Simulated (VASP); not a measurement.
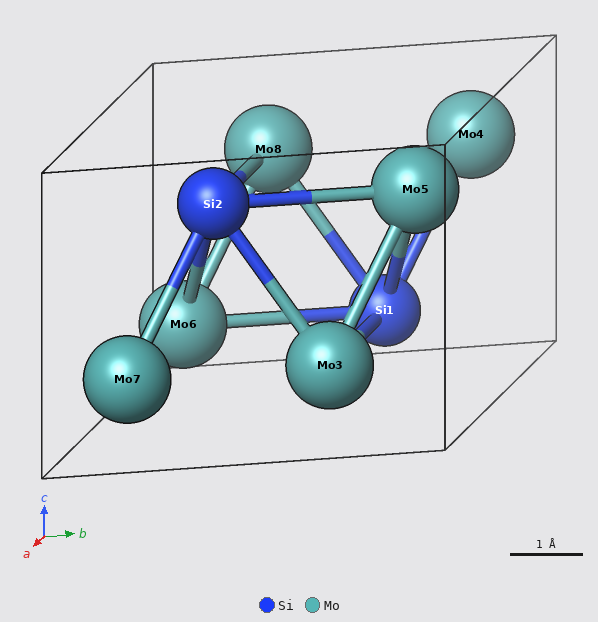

The input geometry (ball-and-stick view of the cell of the calculation, seen slightly off an axis; atoms are numbered from 1 in the order of the input).

## Geometry relaxation of Mo₃Si (part 1 of 4)

The run: geometry relaxation of Mo₃Si (P6₃/mmc, 8 atoms in the cell). Method and program: Kohn-Sham DFT of a periodic cell, PBE, VASP PAW PBE potentials, recommended, no spin polarisation (VASP 6.6.1).

The structure was made by swapping elements on the sites of another compound; it need not be a known phase.

**OSZICAR**
```
N       E                     dE             d eps       ncg     rms          rms(c)
DAV:   1     0.108984058269E+04    0.10898E+04   -0.56240E+04  1344   0.170E+03
DAV:   2    -0.285177532714E+02   -0.11184E+04   -0.10943E+04  1412   0.522E+02
DAV:   3    -0.788914748885E+02   -0.50374E+02   -0.48425E+02  1768   0.954E+01
DAV:   4    -0.802597241446E+02   -0.13682E+01   -0.13388E+01  1624   0.125E+01
DAV:   5    -0.802899819788E+02   -0.30258E-01   -0.30042E-01  1651   0.179E+00    0.317E+01
RMM:   6    -0.760802705410E+02    0.42097E+01   -0.12628E+01  1324   0.156E+01    0.918E+00
RMM:   7    -0.760211739832E+02    0.59097E-01   -0.56131E+00  1380   0.754E+00    0.285E+00
RMM:   8    -0.759748434864E+02    0.46330E-01   -0.10236E+00  1325   0.430E+00    0.194E+00
RMM:   9    -0.759624864647E+02    0.12357E-01   -0.20475E-01  1448   0.155E+00    0.534E-01
RMM:  10    -0.759648148408E+02   -0.23284E-02   -0.72720E-02  1575   0.663E-01    0.269E-01
RMM:  11    -0.759656943871E+02   -0.87955E-03   -0.10701E-02  1544   0.293E-01    0.174E-01
RMM:  12    -0.759658916874E+02   -0.19730E-03   -0.25766E-03  1305   0.132E-01    0.616E-02
RMM:  13    -0.759658406936E+02    0.50994E-04   -0.76887E-04  1100   0.821E-02
   1 F= -.75965841E+02 E0= -.75919069E+02  d E =-.759658E+02
       N       E                     dE             d eps       ncg     rms          rms(c)
DAV:   1    -0.125185518866E+03   -0.49220E+02   -0.14756E+03  1320   0.244E+02    0.111E+02
RMM:   2    -0.797509581937E+02    0.45435E+02   -0.11735E+02  1320   0.585E+01    0.161E+01
RMM:   3    -0.754439164123E+02    0.43070E+01   -0.31552E+01  1332   0.256E+01    0.232E+01
RMM:   4    -0.754613704929E+02   -0.17454E-01   -0.43876E+00  1330   0.101E+01    0.317E+00
RMM:   5    -0.753511312013E+02    0.11024E+00   -0.17743E+00  1395   0.729E+00    0.138E+00
RMM:   6    -0.753707190709E+02   -0.19588E-01   -0.73342E-01  1408   0.336E+00    0.173E+00
RMM:   7    -0.753733566805E+02   -0.26376E-02   -0.11025E-01  1435   0.145E+00    0.826E-01
RMM:   8    -0.753750173632E+02   -0.16607E-02   -0.24908E-02  1486   0.689E-01    0.355E-01
RMM:   9    -0.753747856037E+02    0.23176E-03   -0.12403E-02  1395   0.417E-01    0.178E-01
RMM:  10    -0.753748942592E+02   -0.10866E-03   -0.22375E-03  1264   0.194E-01    0.108E-01
RMM:  11    -0.753748733832E+02    0.20876E-04   -0.64473E-04  1104   0.945E-02
   2 F= -.75374873E+02 E0= -.75350240E+02  d E =0.590967E+00
       N       E                     dE             d eps       ncg     rms          rms(c)
DAV:   1    -0.939389291570E+02   -0.18564E+02   -0.50202E+02  1377   0.152E+02    0.332E+01
RMM:   2    -0.770289054402E+02    0.16910E+02   -0.52173E+01  1320   0.375E+01    0.113E+01
RMM:   3    -0.768272916498E+02    0.20161E+00   -0.15392E+01  1363   0.160E+01    0.445E+00
RMM:   4    -0.767653088446E+02    0.61983E-01   -0.14751E+00  1376   0.557E+00    0.191E+00
RMM:   5    -0.768373493526E+02   -0.72041E-01   -0.17349E+00  1475   0.391E+00    0.176E+00
RMM:   6    -0.767630453387E+02    0.74304E-01   -0.23184E-01  1344   0.204E+00    0.765E-01
RMM:   7    -0.767629567262E+02    0.88612E-04   -0.12900E-01  1420   0.100E+00    0.222E-01
RMM:   8    -0.767649243139E+02   -0.19676E-02   -0.19916E-02  1535   0.435E-01    0.139E-01
RMM:   9    -0.767657127770E+02   -0.78846E-03   -0.50945E-03  1292   0.203E-01    0.136E-01
RMM:  10    -0.767649730032E+02    0.73977E-03   -0.30946E-03  1137   0.152E-01    0.474E-02
RMM:  11    -0.767650268327E+02   -0.53830E-04   -0.10779E-03  1113   0.832E-02    0.230E-02
RMM:  12    -0.767650337326E+02   -0.68999E-05   -0.12286E-04   785   0.323E-02
   3 F= -.76765034E+02 E0= -.76737582E+02  d E =-.799193E+00
       N       E                     dE             d eps       ncg     rms          rms(c)
DAV:   1    -0.830297462343E+02   -0.62647E+01   -0.24566E+02  1320   0.903E+01    0.132E+01
RMM:   2    -0.783763906282E+02    0.46534E+01   -0.69263E+00  1371   0.135E+01    0.651E+00
RMM:   3    -0.770507825540E+02    0.13256E+01   -0.46057E+00  1346   0.100E+01    0.132E+00
RMM:   4    -0.771033900018E+02   -0.52607E-01   -0.75151E-01  1507   0.336E+00    0.681E-01
RMM:   5    -0.771145586984E+02   -0.11169E-01   -0.13131E-01  1571   0.131E+00    0.369E-01
RMM:   6    -0.771164096894E+02   -0.18510E-02   -0.22316E-02  1550   0.499E-01    0.136E-01
RMM:   7    -0.771168907834E+02   -0.48109E-03   -0.57078E-03  1330   0.228E-01    0.381E-02
RMM:   8    -0.771170431413E+02   -0.15236E-03   -0.17369E-03  1165   0.110E-01    0.226E-02
RMM:   9    -0.771170732232E+02   -0.30082E-04   -0.43991E-04   841   0.519E-02
   4 F= -.77117073E+02 E0= -.77089870E+02  d E =-.352039E+00
       N       E                     dE             d eps       ncg     rms          rms(c)
DAV:   1    -0.772685194023E+02   -0.15148E+00   -0.58147E+00  1436   0.139E+01    0.206E+00
RMM:   2    -0.771582827739E+02    0.11024E+00   -0.15360E-01  1367   0.191E+00    0.995E-01
RMM:   3    -0.771277923861E+02    0.30490E-01   -0.99730E-02  1341   0.146E+00    0.178E-01
RMM:   4    -0.771287977486E+02   -0.10054E-02   -0.14858E-02  1490   0.483E-01    0.986E-02
RMM:   5    -0.771290545150E+02   -0.25677E-03   -0.29736E-03  1455   0.198E-01    0.573E-02
RMM:   6    -0.771290892828E+02   -0.34768E-04   -0.50495E-04   948   0.762E-02
   5 F= -.77129089E+02 E0= -.77103146E+02  d E =-.364056E+00
       N       E                     dE             d eps       ncg     rms          rms(c)
DAV:   1    -0.780047308652E+02   -0.87568E+00   -0.29235E+01  1320   0.365E+01    0.936E+00
RMM:   2    -0.771285749083E+02    0.87616E+00   -0.28019E+00  1320   0.881E+00    0.201E+00
RMM:   3    -0.771119910380E+02    0.16584E-01   -0.87419E-01  1339   0.384E+00    0.167E+00
RMM:   4    -0.771096098191E+02    0.23812E-02   -0.85885E-02  1334   0.140E+00    0.477E-01
RMM:   5    -0.771116212825E+02   -0.20115E-02   -0.39397E-02  1431   0.818E-01    0.118E-01
RMM:   6    -0.771120706799E+02   -0.44940E-03   -0.64498E-03  1513   0.371E-01    0.145E-01
RMM:   7    -0.771117841159E+02    0.28656E-03   -0.21684E-03  1225   0.183E-01    0.673E-02
RMM:   8    -0.771118717998E+02   -0.87684E-04   -0.16028E-03  1230   0.116E-01    0.365E-02
RMM:   9    -0.771118383644E+02    0.33435E-04   -0.24979E-04   888   0.643E-02
   6 F= -.77111838E+02 E0= -.77084263E+02  d E =0.172509E-01
       N       E                     dE             d eps       ncg     rms          rms(c)
DAV:   1    -0.774584939653E+02   -0.34662E+00   -0.10302E+01  1341   0.214E+01    0.633E+00
RMM:   2    -0.771499400577E+02    0.30855E+00   -0.96103E-01  1320   0.520E+00    0.112E+00
RMM:   3    -0.771408279071E+02    0.91122E-02   -0.28964E-01  1335   0.224E+00    0.119E+00
RMM:   4    -0.771424681739E+02   -0.16403E-02   -0.43870E-02  1322   0.944E-01    0.305E-01
RMM:   5    -0.771419143754E+02    0.55380E-03   -0.11321E-02  1408   0.555E-01    0.194E-01
RMM:   6    -0.771417123084E+02    0.20207E-03   -0.51412E-03  1430   0.267E-01    0.388E-02
RMM:   7    -0.771418276836E+02   -0.11538E-03   -0.11356E-03  1291   0.119E-01    0.545E-02
RMM:   8    -0.771418331390E+02   -0.54553E-05   -0.14328E-04   787   0.568E-02
   7 F= -.77141833E+02 E0= -.77115342E+02  d E =-.127439E-01
       N       E                     dE             d eps       ncg     rms          rms(c)
DAV:   1    -0.771418673128E+02   -0.39629E-04   -0.18801E-03  1586   0.286E-01    0.885E-02
RMM:   2    -0.771418008455E+02    0.66467E-04   -0.24274E-04   807   0.787E-02
   8 F= -.77141801E+02 E0= -.77115261E+02  d E =-.127116E-01
       N       E                     dE             d eps       ncg     rms          rms(c)
DAV:   1    -0.772110033403E+02   -0.69136E-01   -0.25209E+00  1348   0.107E+01    0.292E+00
RMM:   2    -0.771356069661E+02    0.75396E-01   -0.23771E-01  1320   0.258E+00    0.572E-01
RMM:   3    -0.771337152211E+02    0.18917E-02   -0.73649E-02  1336   0.112E+00    0.539E-01
RMM:   4    -0.771338636909E+02   -0.14847E-03   -0.11196E-02  1322   0.480E-01    0.151E-01
RMM:   5    -0.771337235765E+02    0.14011E-03   -0.28873E-03  1406   0.276E-01    0.806E-02
RMM:   6    -0.771337030473E+02    0.20529E-04   -0.94483E-04  1179   0.121E-01
   9 F= -.77133703E+02 E0= -.77106688E+02  d E =-.461376E-02
       N       E                     dE             d eps       ncg     rms          rms(c)
DAV:   1    -0.772160778324E+02   -0.82354E-01   -0.24110E+00  1341   0.104E+01    0.302E+00
RMM:   2    -0.771434923881E+02    0.72585E-01   -0.22788E-01  1320   0.252E+00    0.547E-01
RMM:   3    -0.771415311017E+02    0.19613E-02   -0.69102E-02  1335   0.109E+00    0.559E-01
RMM:   4    -0.771418679778E+02   -0.33688E-03   -0.10123E-02  1322   0.456E-01    0.138E-01
RMM:   5    -0.771417899986E+02    0.77979E-04   -0.26154E-03  1399   0.264E-01    0.876E-02
RMM:   6    -0.771417439029E+02    0.46096E-04   -0.10792E-03  1185   0.124E-01    0.226E-02
RMM:   7    -0.771417654061E+02   -0.21503E-04   -0.24798E-04   854   0.542E-02
  10 F= -.77141765E+02 E0= -.77115233E+02  d E =-.126761E-01
       N       E                     dE             d eps       ncg     rms          rms(c)
DAV:   1    -0.771433197317E+02   -0.15758E-02   -0.10029E+00  1334   0.652E+00    0.430E-01
RMM:   2    -0.771436501439E+02   -0.33041E-03   -0.34337E-02  1320   0.112E+00    0.131E-01
RMM:   3    -0.771436457002E+02    0.44437E-05   -0.53585E-03  1348   0.365E-01    0.875E-02
RMM:   4    -0.771437393757E+02   -0.93676E-04   -0.11425E-03  1184   0.132E-01    0.516E-02
RMM:   5    -0.771437556465E+02   -0.16271E-04   -0.24851E-04   855   0.606E-02
  11 F= -.77143756E+02 E0= -.77116392E+02  d E =-.199024E-02
```

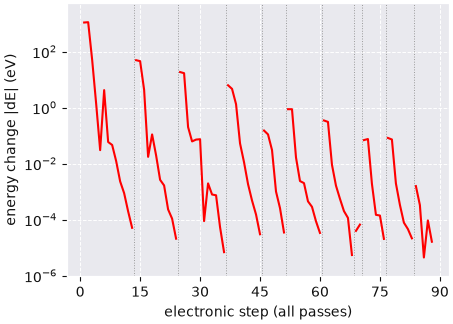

Convergence of the self-consistent field: energy change |dE| against the electronic step. Each stretch between dotted lines is the SCF of one geometry step of a relaxation. The 11 ionic steps take 2 to 13 electronic steps each. The density is held fixed in the first few steps, and dE rises again when its update begins.

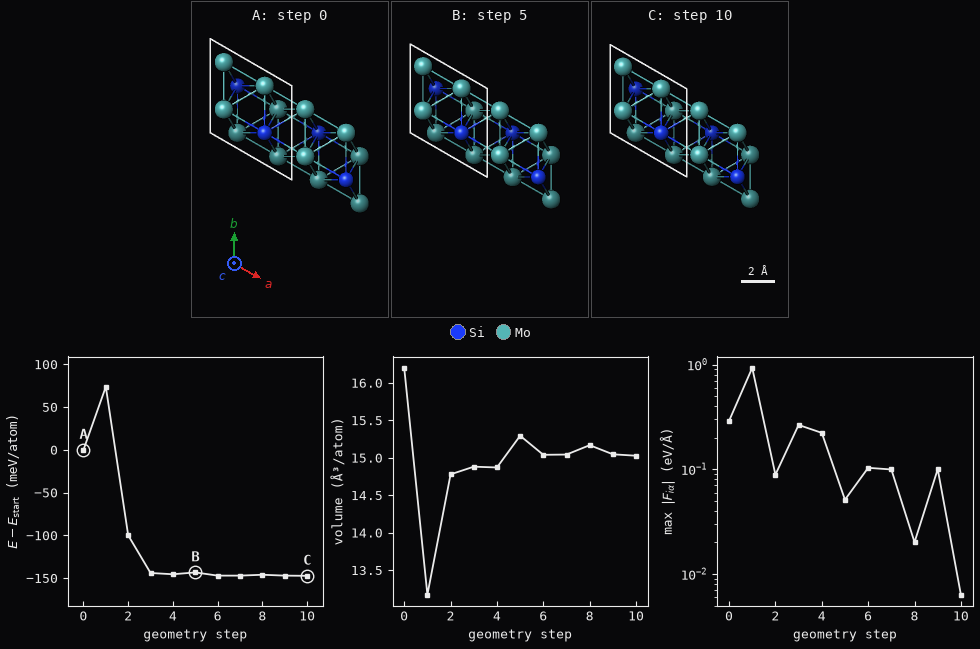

Frames of the relaxation (ball-and-stick view of the cell of the calculation, repeated 2 × 1 × 1, along the c axis) above the curves, on which the letters mark them (steps are counted from 0).

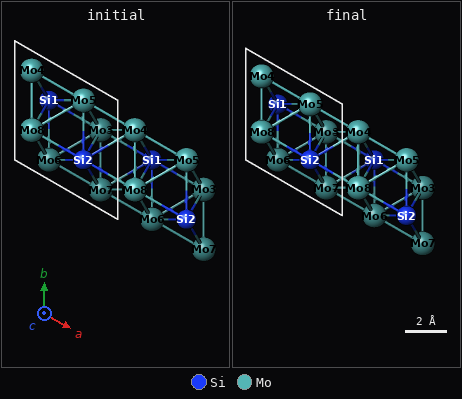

Before (left) and after (right) the relaxation, at one scale (ball-and-stick view of the cell of the calculation, repeated 2 × 1 × 1, along the c axis). The energy falls by 147 meV per atom in 10 geometry steps. The largest force component goes from 0.29 to 0.0063 eV/Å. No atom moves by more than 0.005 Å relative to the cell. The drawn cell changes as follows: a = b 5.811 → 5.443 Å (−6.3 %), c 4.433 → 4.686 Å (+5.7 %); the volume changes by −7.2 %. Among the contacts that change: Mo3–Mo6 2.919 → 2.728 Å, Si1–Mo3 2.905 → 2.722 Å, Mo3–Mo4 2.775 → 2.819 Å, Si1–Mo4 2.784 → 2.823 Å. The space group stays P6_3/mmc (No. 194). (Atoms are counted from 1 in the order of the input.)

**Parts of OUTCAR**
```
EDIFF = 1E-4
   EDIFFG = -0.08
   ENCUT = 520
   GGA = PE
   IBRION = 2
   ISIF = 3
   ISMEAR = 0
   LASPH = True
   LREAL = False
   NELM = 60
   NSW = 24
   PREC = Normal

 ion  position               nearest neighbor table
   1  0.333  0.667  0.250-   5 2.78   5 2.78   4 2.78   4 2.78   8 2.78   8 2.78   3 2.91   6 2.91
                             7 2.91   7 2.91   3 2.91   6 2.91
   2  0.667  0.333  0.750-   6 2.78   6 2.78   7 2.78   7 2.78   3 2.78   3 2.78   8 2.91   5 2.91
                             4 2.91   4 2.91   8 2.91   5 2.91
   3  0.834  0.668  0.250-   4 2.77   4 2.77   5 2.77   5 2.77   2 2.78   2 2.78   6 2.89   7 2.89
                             1 2.91   1 2.91   6 2.92   7 2.92
   4  0.166  0.834  0.750-   3 2.77   3 2.77   6 2.77   6 2.77   1 2.78   1 2.78   5 2.89   8 2.89
                             2 2.91   2 2.91   5 2.92   8 2.92
   5  0.668  0.834  0.750-   7 2.77   7 2.77   3 2.77   3 2.77   1 2.78   1 2.78   4 2.89   8 2.89
                             2 2.91   2 2.91   4 2.92   8 2.92
   6  0.332  0.166  0.250-   4 2.77   4 2.77   8 2.77   8 2.77   2 2.78   2 2.78   7 2.89   3 2.89
                             1 2.91   1 2.91   7 2.92   3 2.92
   7  0.834  0.166  0.250-   8 2.77   8 2.77   5 2.77   5 2.77   2 2.78   2 2.78   6 2.89   3 2.89
                             1 2.91   1 2.91   6 2.92   3 2.92
   8  0.166  0.332  0.750-   7 2.77   7 2.77   6 2.77   6 2.77   1 2.78   1 2.78   5 2.89   4 2.89
                             2 2.91   2 2.91   5 2.92   4 2.92

  LATTYP: Found a hexagonal cell.
 ALAT       =     5.8105928300
 C/A-ratio  =     0.7628848518

  Lattice vectors:

 A1 = (   5.8105928300,   0.0000000000,   0.0000000000)
 A2 = (  -2.9052964200,   5.0321210100,   0.0000000000)
 A3 = (   0.0000000000,   0.0000000000,   4.4328132500)

Analysis of symmetry for initial positions (statically):
=====================================================================
 Subroutine PRICEL returns:
 Original cell was already a primitive cell.

 Routine SETGRP: Setting up the symmetry group for a
 hexagonal supercell.

 Subroutine GETGRP returns: Found 24 space group operations
 (whereof 12 operations were pure point group operations)
 out of a pool of 24 trial point group operations.

The static configuration has the point symmetry D_3d.
 The point group associated with its full space group is D_6h.

Analysis of symmetry for dynamics (positions and initial velocities):
=====================================================================
 Subroutine PRICEL returns:
 Original cell was already a primitive cell.

 Routine SETGRP: Setting up the symmetry group for a
 hexagonal supercell.

 Subroutine GETGRP returns: Found 24 space group operations
 (whereof 12 operations were pure point group operations)
 out of a pool of 24 trial point group operations.

The dynamic configuration has the point symmetry D_3d.
 The point group associated with its full space group is D_6h.

 Subroutine INISYM returns: Found 24 space group operations
 (whereof 12 operations are pure point group operations),
 and found     1 'primitive' translations

----------------------------------------------------------------------------------------

                                     Primitive cell

  volume of cell :     129.6137

  direct lattice vectors                    reciprocal lattice vectors
     5.810592830  0.000000000  0.000000000     0.172099479  0.099361681  0.000000000
    -2.905296420  5.032121010  0.000000000     0.000000000  0.198723361  0.000000000
     0.000000000  0.000000000  4.432813250     0.000000000  0.000000000  0.225590374

  length of vectors
     5.810592830  5.810592840  4.432813250     0.198723361  0.198723361  0.225590374

  position of ions in fractional coordinates (direct lattice)
     0.333333330  0.666666670  0.250000000
     0.666666670  0.333333330  0.750000000
     0.834103780  0.668207550  0.250000000
     0.165896220  0.834103780  0.750000000
     0.668207550  0.834103780  0.750000000
     0.331792450  0.165896220  0.250000000
     0.834103780  0.165896220  0.250000000
     0.165896220  0.331792450  0.750000000

  ion indices of the primitive-cell ions
   primitive index   ion index
                 1           1
                 2           2
                 3           3
                 4           4
                 5           5
                 6           6
                 7           7
                 8           8

----------------------------------------------------------------------------------------

 KPOINTS: k-points

Automatic generation of k-mesh.
 Grid dimensions read from file:
 generate k-points for:    4    4    4

 Generating k-lattice:

  Cartesian coordinates                     Fractional coordinates (reciprocal lattice)
     0.043024870  0.024840420  0.000000000     0.250000000  0.000000000  0.000000000
     0.000000000  0.049680840  0.000000000     0.000000000  0.250000000  0.000000000
     0.000000000  0.000000000  0.056397594     0.000000000  0.000000000  0.250000000

  Length of vectors
     0.049680840  0.049680840  0.056397594

  Shift w.r.t. Gamma in fractional coordinates (k-lattice)
     0.000000000  0.000000000  0.000000000

 Subroutine IBZKPT returns following result:
 ===========================================

 Found     12 irreducible k-points:

 Following reciprocal coordinates:
            Coordinates               Weight
  0.000000  0.000000  0.000000      1.000000
  0.250000  0.000000  0.000000      6.000000
  0.500000  0.000000  0.000000      3.000000
  0.250000  0.250000  0.000000      6.000000
  0.000000  0.000000  0.250000      2.000000
  0.250000  0.000000  0.250000     12.000000
  0.500000  0.000000  0.250000      6.000000
  0.250000  0.250000  0.250000     12.000000
  0.000000  0.000000  0.500000      1.000000
  0.250000  0.000000  0.500000      6.000000
  0.500000  0.000000  0.500000      3.000000
  0.250000  0.250000  0.500000      6.000000
```

Cost: the PBE cell relaxation behind this (8 atoms in its input) took 4 min (wall time) on one MPI rank of Intel Xeon 6975P-C (Granite Rapids). The command was `mpirun -np 1 vasp_std > vasp.out`. The host was shared with other jobs, which can slow a run.
